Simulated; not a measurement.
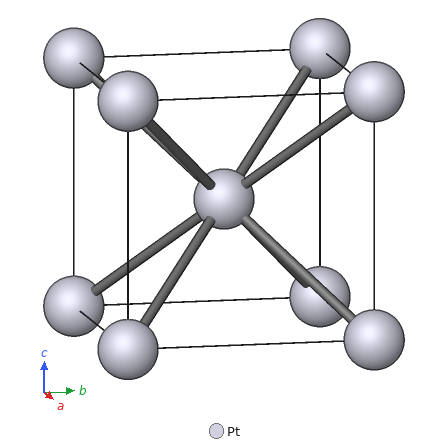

System: Pt, space group Im-3m (No. 229). The picture shows the conventional cell.

Starting cell:
```yaml
crystal:
  lattice:
    - [-1.55148, 1.55148, 1.55148]
    - [1.55148, -1.55148, 1.55148]
    - [1.55148, 1.55148, -1.55148]
  atoms:
    - { symbol: Pt, position: [0.00000, 0.00000, 0.00000] }
```

Calculation: plane-wave DFT, scalar-relativistic PAW made under PBE with cores redone for the functional, no dispersion; the given relaxed cell is scaled uniformly, energy at zero smearing counts from the unscaled cell, pressure at the given Fermi-Dirac smearing is positive in compression. Level: LDA, no spin polarisation.

| setting | value |
| --- | --- |
| wave cutoff | 420 eV |
| smearing width | 0.1 eV |
| k mesh | 16×16×16 |

V(given) is 14.94 Å³/atom.

Predict the energy change per atom against V/V(given). The V/V(given) takes the values 0.88, 0.92, 0.96, 1.00, 1.04, 1.08, 1.12.

A third-order Birch–Murnaghan fit gives V0 = 14.93 Å³/atom, B0 = 295 GPa and B′ = 5.3. The energy change per atom is 255 meV at V/V(given) 0.88 and 158 meV at 1.12; the lowest computed point is at V/V(given) 1.00 (0 meV).

```
V/V(given)  energy change per atom (meV)
      0.88                           255
      0.92                           103
      0.96                            23
      1.00                             0
      1.04                            21
      1.08                            76
      1.12                           158
```

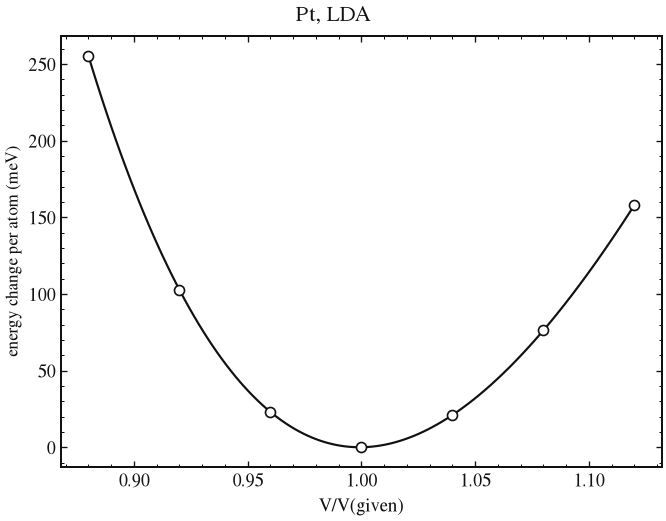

Run times: 7 timed runs behind this took 0.67 to 0.99 s of wall time each (median 0.75 s), on 2 threads of Arm Neoverse V2. The hosts were shared with other jobs. The program was a development build.
